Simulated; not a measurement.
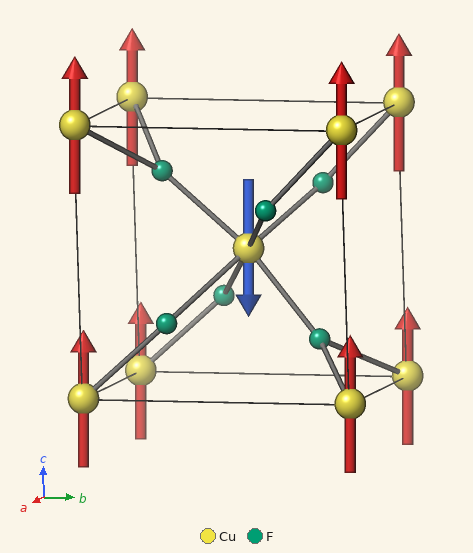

Drawn in the ball-and-stick manner and seen slightly off an axis. One simulation cell is framed, with atoms on its boundary repeated. Arrows are the site magnetic moments above 0.25 μB (those induced on non-metal atoms are left out); longer means larger, and red and blue are up and down (without spin-orbit coupling the axis itself is arbitrary).

This is the lowest state found for CuF2. Level of theory and settings: DFT, PAW plane waves, r2SCAN, a basis cut at 500 eV, k-grid 5×4×4, Fermi-Dirac smearing of 0.1 eV, collinear spins.

Describe the spin arrangement.

Antiferromagnetic (within this cell). Site moments: 1 Cu +0.7 μB and 1 Cu −0.7 μB. The net spin moment of the whole cell is 0.0 μB.

Shown is a known structure type with the cell strained and the atoms shaken on purpose, as it stood before any relaxation. It was run through an electronic-structure code as a DFT input.

At this level of theory the cell isn't at rest (stretched, at -9 GPa and force components up to 0.9 eV/Å), so its distances can differ from those at equilibrium, the more so the softer the solid, and its magnetic state may change on relaxation.

Cost: the run behind this (6 atoms in its input) took 2.8 min on one thread (processor not recorded). The program was a development build.
